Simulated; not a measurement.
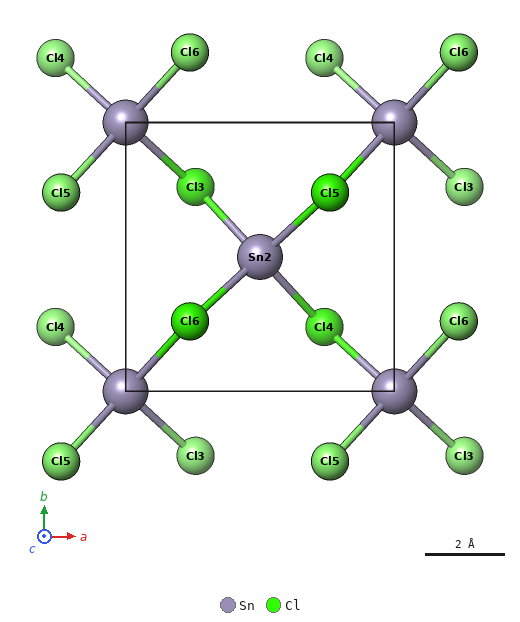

**Figure 1.** The structure as given in the input (ball-and-stick view of the cell of the calculation, along the c axis; neighbours outside the cell are drawn fainter; atoms are numbered from 1 in the order of the input). An atom can appear more than once, as a periodic image. Near neighbours in the periodic cell (some may lie outside the picture): Sn has 4 Cl at 2.77 Å; Cl has 2 Sn at 2.77 Å.

## Run report: SnCl2, band-structure calculation

SnCl2 (6 atoms in the cell), computed with DFT PBE, scalar-relativistic, plane waves, PAW, no spin polarisation.

The structure was made by a generator, so it may or may not be a known phase. Figures and captions count atoms from 1; the log counts them from 0 in places.

**What the program printed**
```
scf.n_extra_bands = 15 over 28 filled bands (N_el = 56.0): the run solves 43 bands
Engine: dft, x86_64-unknown-linux-gnu
Pseudopotentials: kind: paw
Pseudopotential: Sn, paw, valence charge 14, recommended cutoff 420 eV (normal), Sn.paw
Pseudopotential: Cl, paw, valence charge 7, recommended cutoff 420 eV (normal), Cl.paw
Functional definition: PBE
  parameter kappa = 0.804
  parameter beta = 0.06672455060314922
  exchange = pbe_x(kappa = kappa, mu = beta*pi^2/3)
  correlation = pbe_c(beta = beta)
Crystal: 6 atoms, lattice volume = 188.091 Å³
Basis set: ecut = 420 eV, 3689 PW (Γ), exchange–correlation on 96×96×60 points (8 copies of the dense FFT grid, shifted against one another)
Bands: 43, of which v1, the nominal top of the filled ones, is band 28 counted from 1 (27 counted from 0)
Symmetry: 8 space group operations
Space group: P-421m (ITA 113), of the structure as read, at distance tolerance 5.7e-5 Å
k-points: 30 of 128 (time reversal used)
Non-local potential: Sn, projectors of the file, l = 0: 2, l = 1: 2, l = 2: 2, l = 3: 2
Non-local potential: Cl, projectors of the file, l = 0: 2, l = 1: 2, l = 2: 2
PAW form: soft (Blöchl's): semilocal exchange-correlation on the pseudo side does not see the compensation charge
PAW one-centre angular grid: Sn, 590 points (default); XC on 64 Gauss nodes
PAW one-centre angular grid: Cl, 110 points (default); XC on 64 Gauss nodes
Initial density: superposition of atomic densities (neutral atoms: chi_scale 0, normalization atom), corrected by the library's trained network
Initial wavefunctions: pseudopotential atomic-orbital guess
Functional: x = pbe(κ = 0.804, μ = 0.2195149727645171), c = pbe(β = 0.06672455060314922)
SCF iter   1: F=—  HF=-16371.734277 eV  |F-HF|=—  |Δ(HF+E_count)|=         —  Δρ=1.57e-3  dr2=8.84e-3  ethr=1.77e-3  ⟨swp⟩=7.9  Hψ=6663  notcnv=0  defer=53
preconditioner: auto → Resta (q_TF=auto, 2.229 Å⁻¹)  ε∞=2.3  [insulator: Δε(μ)=0.767 eV  Ē_g=17.814 eV  σ=0.020 eV  W_gap=1.00  n_scr=38 (ndim 8)  ℏωp=20.3 eV  f_vac=0.117  D(μ)=0.00/eV (n_scr^D=0)  ε∞_Penn≈2.3]
SCF iter   2: F=—  HF=-16371.732064 eV  |F-HF|=—  |Δ(HF+E_count)|=   2.21e-3  Δρ=8.07e-4  dr2=2.20e-3  ethr=1.58e-5  ⟨swp⟩=2.5  Hψ=2209  notcnv=0  defer=266
SCF iter   3: F=—  HF=-16371.732253 eV  |F-HF|=—  |Δ(HF+E_count)|=   1.89e-4  Δρ=2.22e-4  dr2=1.36e-4  ethr=3.93e-6  ⟨swp⟩=2.0  Hψ=1628  notcnv=0  defer=266
SCF iter   4: F=—  HF=-16371.732293 eV  |F-HF|=—  |Δ(HF+E_count)|=   4.00e-5  Δρ=5.68e-5  dr2=7.17e-6  ethr=2.44e-7  ⟨swp⟩=2.0  Hψ=1882  notcnv=0  defer=266
SCF iter   5: F=—  HF=-16371.732299 eV  |F-HF|=—  |Δ(HF+E_count)|=   5.55e-6  Δρ=1.62e-5  dr2=7.38e-7  ethr=1.28e-8  ⟨swp⟩=2.0  Hψ=1441  notcnv=0  defer=266
SCF iter   6: F=-16371.732300 eV  HF=-16371.732300 eV  |F-HF|=4.22e-8  |Δ(HF+E_count)|=   1.30e-6  Δρ=5.71e-6  dr2=5.57e-8  ethr=1.79e-10  ⟨swp⟩=17.7  Hψ=11383  notcnv=0
SCF 1 converged in 6 iterations: F = -16371.732300 eV  dr2 = 5.57e-8
  greatest PAW one-centre occupation: 0.993 electrons in one spin orbital (limit 2), on the Sn atom at site 0 (counted from 0), in its partial waves of l = 2
NSCF: frozen V_eff on 129 k-points
NSCF: frozen V_eff on 70 k-points
SCF converged after 6 iterations
Free energy (F): -16371.732300 eV
Harris-Foulkes:  -16371.732300 eV  (|F-HF|=4.22e-8)
Internal energy: -16371.732300 eV  (E = F + TS)
E sigma→0 (E₀):  -16371.732300 eV
Fermi energy:    3.707412 eV
--- Per-component energies (eV) ---
  E_band       = -439.331217
  E_kinetic    = 1008.801837
  E_local      = -3659.862444  (includes V_loc(G=0)·N_el)
  E_nonlocal   = 47.451750
  E_hartree    = 1761.232488
  E_xc         = -1193.696226
  E_vxc        = -678.586549  (∫ρ·V_xc dr)
  E_paw        = -10898.366113  (= ΣΔE_a)
  E_vpaw       = -679.614922  (= ΣTr[D̂ρ^β])
  E_aug_tail   = 0.000362  (compensation charges beyond the density's cutoff)
  E_ewald      = -3437.293954
  E_smearing   = -0.000000  (= −TS)
  E_closure    = -0.000000  (closes the sum)
  Σ components = -16371.732300   (vs F -16371.732300, Δ=0.00e0)
--- Forces (eV/Å), atoms counted from 1 ---
  atom   1  Sn     0.00000000    -0.00000000     0.00000000
  atom   2  Sn     0.00000000     0.00000000     0.00000000
  atom   3  Cl    -0.00088810    -0.00088810    -0.00201081
  atom   4  Cl     0.00088810     0.00088810    -0.00201081
  atom   5  Cl    -0.00088810     0.00088810     0.00201081
  atom   6  Cl     0.00088810    -0.00088810     0.00201081
  max |Σ_I F_I| component: 1.39e-17 eV/Å
--- Stress (GPa, compression-positive) ---
        0.004708       0.000000       0.000000
        0.000000       0.004708      -0.000000
        0.000000      -0.000000      -0.003434
  P = ⅓ Tr σ = 0.0020 GPa (0.020 kbar)
--- Band table (eV; the first three rows and the last of 30) ---
  k-point 0: bands = ["-18.0200", "-18.0177", "-18.0010", "-18.0010", "-17.9961", "-17.9961", "-17.9891", "-17.9727", "-17.9654", "-17.9636", "-11.4284", "-11.0014", "-11.0014", "-10.7382", "-4.3109", "-2.1068", "-0.6676", "-0.6676", "0.2505", "0.6658", "1.0316", "1.0316", "1.2108", "1.3155", "1.5762", "1.5762", "2.0096", "3.3400", "5.5725", "5.5725", "6.5605", "7.7184", "8.1636", "8.1636", "8.7256", "11.0754", "11.6196", "11.6582", "11.8338", "12.0507", "12.1891", "12.1891", "13.9461"]
  k-point 1: bands = ["-18.0169", "-18.0146", "-18.0024", "-18.0024", "-17.9971", "-17.9971", "-17.9887", "-17.9725", "-17.9653", "-17.9636", "-11.3909", "-10.9850", "-10.9850", "-10.7471", "-4.2002", "-2.2153", "-0.5963", "-0.5963", "0.3035", "0.4422", "0.8037", "0.8037", "1.1149", "1.3568", "1.5514", "1.5514", "1.9791", "3.2476", "5.9017", "5.9017", "6.2964", "7.5523", "7.8786", "7.8786", "8.9728", "11.2961", "11.5266", "11.7148", "11.7827", "12.3414", "12.3414", "12.7255", "14.1092"]
  k-point 2: bands = ["-18.0096", "-18.0070", "-18.0059", "-18.0059", "-17.9997", "-17.9997", "-17.9877", "-17.9722", "-17.9650", "-17.9634", "-11.2891", "-10.9447", "-10.9447", "-10.7788", "-3.8832", "-2.4699", "-0.4052", "-0.4052", "-0.1687", "0.3378", "0.3378", "0.4458", "0.7997", "1.4722", "1.4722", "1.6223", "1.9017", "3.0984", "5.5166", "6.6475", "6.6475", "7.2967", "7.2967", "7.3109", "9.6296", "10.7284", "12.0071", "12.1234", "12.4992", "12.4992", "13.0254", "13.2913", "13.7074"]
  k-point 29: bands = ["-18.0109", "-18.0109", "-18.0031", "-18.0031", "-17.9982", "-17.9982", "-17.9786", "-17.9786", "-17.9639", "-17.9639", "-10.9694", "-10.9694", "-10.8986", "-10.8986", "-3.2270", "-3.2270", "-0.4707", "-0.4707", "0.0006", "0.0006", "0.4059", "0.4059", "1.3650", "1.3650", "1.5008", "1.5008", "1.5346", "1.5346", "6.1319", "6.1319", "6.1861", "6.1861", "7.5645", "7.5645", "11.0222", "11.0222", "11.1066", "11.1066", "12.8356", "12.8356", "14.1860", "14.1860", "14.5424"]
--- Löwdin populations: 6 sites ---
  site symbol       q [e]
     0     Sn     13.2184
     1     Sn     13.2184
     2     Cl      7.3488
     3     Cl      7.3488
     4     Cl      7.3488
     5     Cl      7.3488
  spilling = 0.002997 (of n_electrons = 56.000000)
--- Bader charges: 6 sites ---
  site symbol  charge [e]  shift [e]
     0     Sn      1.2956     0.0002
     1     Sn      1.2956     0.0002
     2     Cl     -0.6478     0.0001
     3     Cl     -0.6478     0.0001
     4     Cl     -0.6478     0.0001
     5     Cl     -0.6478     0.0001
  estimated error of the sums over rays = 1.9e-4 e
```

**File bader_charges.tsv**
```
# site	symbol	x_ang	y_ang	z_ang	partial_charge_e	electrons	volume_ang3	relative_density_drop	shared_charge_e	partial_wave_shift_e
# quadrature_error_electrons = 1.9e-4
0	Sn	0.0000	0.0000	2.0233	1.29564	48.70436	24.63	-	1.29564	0.00015
1	Sn	3.4088	3.4088	2.0233	1.29563	48.70437	24.63	-	1.29563	0.00015
2	Cl	1.7756	5.1844	0.6576	-0.64782	17.64782	33.27	-	-0.64782	0.00008
3	Cl	5.0421	1.6332	0.6576	-0.64782	17.64782	33.27	-	-0.64782	0.00008
4	Cl	5.1844	5.0421	3.3890	-0.64782	17.64782	33.27	-	-0.64782	0.00008
5	Cl	1.6332	1.7756	3.3890	-0.64782	17.64782	33.27	-	-0.64782	0.00008
```

**File populations.tsv**
```
# site	symbol	l	j	q
# orbitals = lowdin
# n_electrons = 56.000000
# spilling = 0.002997
0	Sn	0_5S	-	1.944605
0	Sn	1_5P	-	1.275097
0	Sn	2_4D	-	9.998699
1	Sn	0_5S	-	1.944605
1	Sn	1_5P	-	1.275097
1	Sn	2_4D	-	9.998699
2	Cl	0_3S	-	1.913026
2	Cl	1_3P	-	5.435821
3	Cl	0_3S	-	1.913026
3	Cl	1_3P	-	5.435821
4	Cl	0_3S	-	1.913026
4	Cl	1_3P	-	5.435821
5	Cl	0_3S	-	1.913026
5	Cl	1_3P	-	5.435821
```

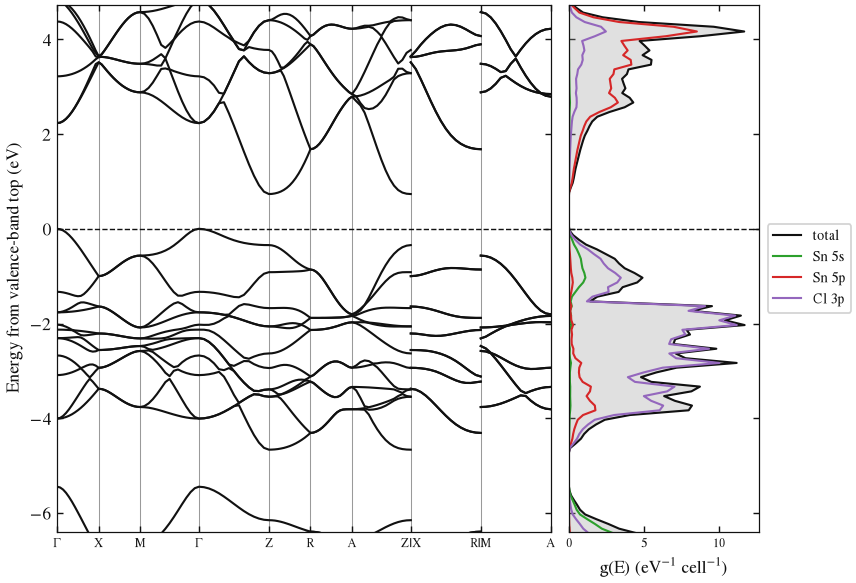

**Figure 2.** Band structure along Γ–X–M–Γ–Z–R–A–Z|X–R|M–A and density of states (projected on Löwdin-orthogonalised atomic shells), with energies from the valence-band top. There is a gap of 0.73 eV on this path, indirect, from Γ to Z.

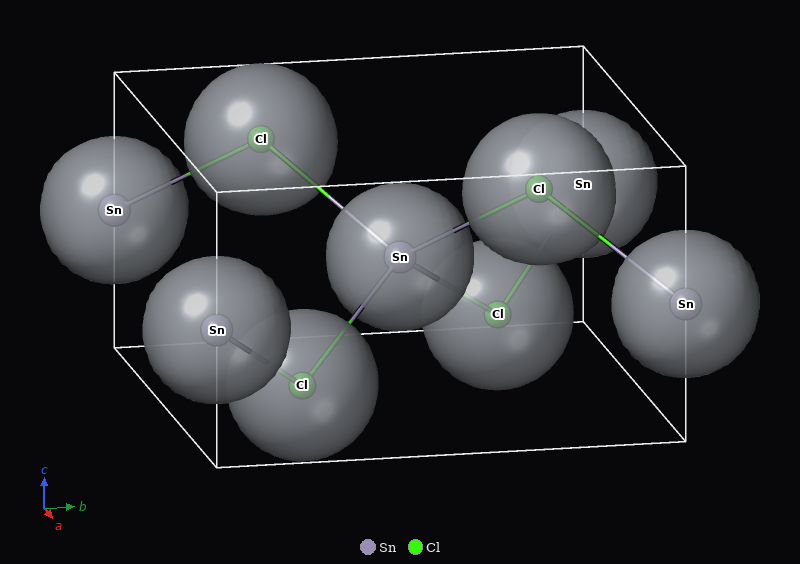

**Figure 3.** Isosurface of the valence electron density at 0.4 e/Å³ (grey), seen slightly off an axis. Sticks mark near contacts. The outline is the cell set on symmetry axes. At this value the density breaks into separate islands; it holds about 75 % of the electrons treated as valence (semicore included). It is pinched off along the Sn–Cl (2.77 Å) contacts. On the grid the lowest density along these lines, outside the cores, is 0.27 e/Å³ (Sn–Cl, 2.77 Å). Core electrons are frozen (PAW), so the fields are smoothed inside the atomic spheres.

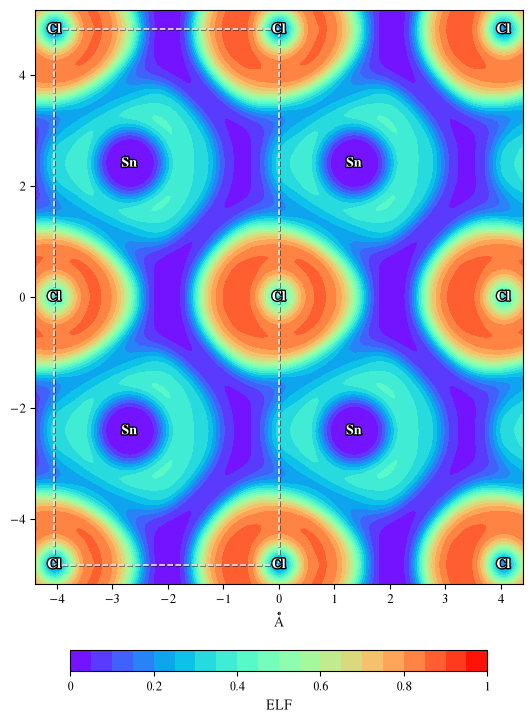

**Figure 4.** Electron localisation function on the (110) plane of the conventional cell. The section cuts through Sn and Cl sites. Sn–Cl (2.77 Å): the ELF peaks at about 0.85 in the valence shell of Cl, 0.8 Å from its nucleus, and drops to about 0.25 between the two atoms.

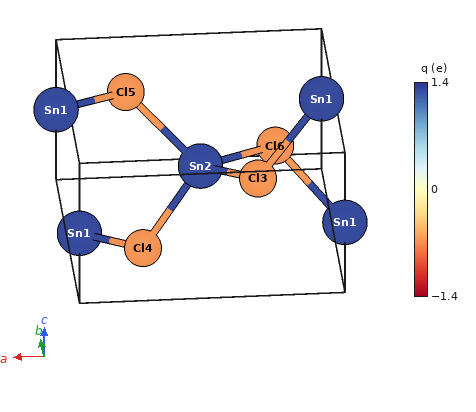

**Figure 5.** Bader charges, as the colour of each atom (ball-and-stick view of the cell of the calculation, seen at an oblique angle; atoms are numbered from 1 in the order of the input). By element: Sn +1.30 and Cl −0.65 e.

The run was set up as follows.

**The input**
```yaml
crystal:
  lattice:
    - [6.8176664513, 0.0, 0.0]
    - [0.0, 6.8176664513, 0.0]
    - [0.0, 0.0, 4.0466671546]
  atoms:
    - { symbol: Sn, position: [0.0, 0.0, 0.5] }
    - { symbol: Sn, position: [0.5, 0.5, 0.5] }
    - { symbol: Cl, position: [0.2604398339, 0.7604398339, 0.1625122167] }
    - { symbol: Cl, position: [0.7395601661, 0.2395601661, 0.1625122167] }
    - { symbol: Cl, position: [0.7604398339, 0.7395601661, 0.8374877833] }
    - { symbol: Cl, position: [0.2395601661, 0.2604398339, 0.8374877833] }
basis:
  ecutwfc: 420
kpoints:
  mp_grid: { grid: [4, 4, 8] }
  band_path:
    path:
      - [[0.0, 0.0, 0.0], [0.0, 0.5, 0.0], [0.5, 0.5, 0.0], [0.0, 0.0, 0.0], [0.0, 0.0, 0.5], [0.0, 0.5, 0.5], [0.5, 0.5, 0.5], [0.0, 0.0, 0.5]]
      - [[0.0, 0.5, 0.0], [0.0, 0.5, 0.5]]
      - [[0.5, 0.5, 0.0], [0.5, 0.5, 0.5]]
    npoints: 14
hamiltonian:
  xc: pbe
scf:
  occupations: { method: gaussian, width: 0.02 }
  n_extra_bands: 15
output:
  forces: true
  stress: true
  eigenvalues: true
  populations: true
  dos: { projected: true, de: 0.02, nscf_kmesh: { grid: [6, 6, 12] } }
  bader: true
  write_density: true
  write_potential: true
  elf: true
  volumetric_format: npy
```

Launched with:
```bash
dft run input.yaml --threads 1 --pin off --max-ram 2560MiB --backend cpu --events-out ev --progress --plain --runs-dir out
```

**Summary**

| quantity | value |
| --- | --- |
| outcome | converged |
| space group (tolerance 0.01 Å) | P-42₁m (113) |
| electrons treated | 56 |
| free energy | −16371.7323 eV |
| Fermi energy | 3.707 eV |
| gap on the k-point mesh | 0.73 eV |
| gap on the band path | 0.73 eV |
| pressure | 0.00 GPa |
| largest force (length of the vector) | 0.002 eV/Å |
| hardware | 1 thread of Intel Xeon (Sapphire Rapids), 32 GiB of memory available, shared host |
| wall time | 1.8 min |
| peak memory | 0.81 GiB |
